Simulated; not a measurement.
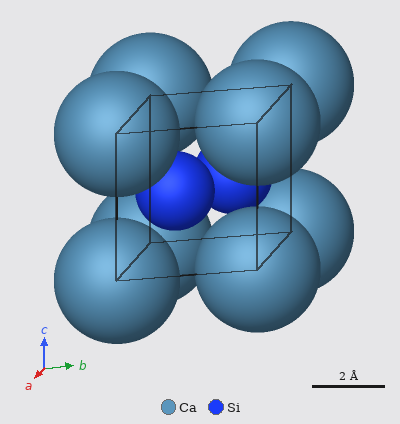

This space-filling model is shown slightly off an axis. Lines trace the edges of the conventional unit cell.

CaSi₂, AlB₂ type, space group P6/mmm (No. 191), a = 4.092 Å, b = 4.092 Å, c = 4.245 Å, α = 90.00°, β = 90.00°, γ = 120.00°. Origin of the cell: a structure type filled with these elements by a generator (whether the compound takes this form wasn't checked). Earlier steps of the study, as a rule a relaxation of our own, may have changed the cell and positions, so they can lie some per cent off the listed ones. The program was used for an electronic-structure calculation on it.

This one geometry was computed with an electronic-structure code (DFT, plane waves, PAW) at five levels of theory: r2SCAN, PBE with spin-orbit coupling, LDA, PBEsol and PBE.

Q: Which level gives the highest pressure at this volume, and what does that say about its equilibrium volume?

A: Highest: PBE with spin-orbit coupling (0.0 GPa) and PBE (0.0 GPa), which points to the largest equilibrium volume. Lowest, with the smallest volume: LDA (-4.0 GPa). Levels within 0.5 GPa of each other can't be told apart.

Q: How does the band gap change with the level of theory?

A: All levels give a metal.

Q: Collect the results in a table.

A:
| level | cutoff (eV) | k-mesh of the run's cell | gap (eV) | pressure (GPa) |
| --- | --- | --- | --- | --- |
| r2SCAN | 500 | 10×10×8 | metal | -0.8 |
| PBE with spin-orbit coupling | 420 | 10×10×8 | metal | 0.0 |
| LDA | 420 | 10×10×8 | metal | -4.0 |
| PBEsol | 420 | 10×10×8 | metal | -2.1 |
| PBE | 420 | 10×10×8 | metal | 0.0 |

Gaps are taken on the k-mesh, the band path or extra points of each run.

Wall times with 3 atoms in the input: PBEsol single point, 1.9 s; LDA single point, 2 s; r2SCAN single point, 5.4 s; PBE single point, 12 s; PBE single point with spin-orbit coupling, 13 s. They ran on 2 threads of Arm Neoverse V2. Launch command: `dft run input.yaml --threads 2 --pin off --max-ram 2662MiB --backend cpu --events-out ev --progress --plain --runs-dir out`. The times give a sense of scale, and aren't a controlled comparison. The hosts were shared with other jobs. The program was a development build.
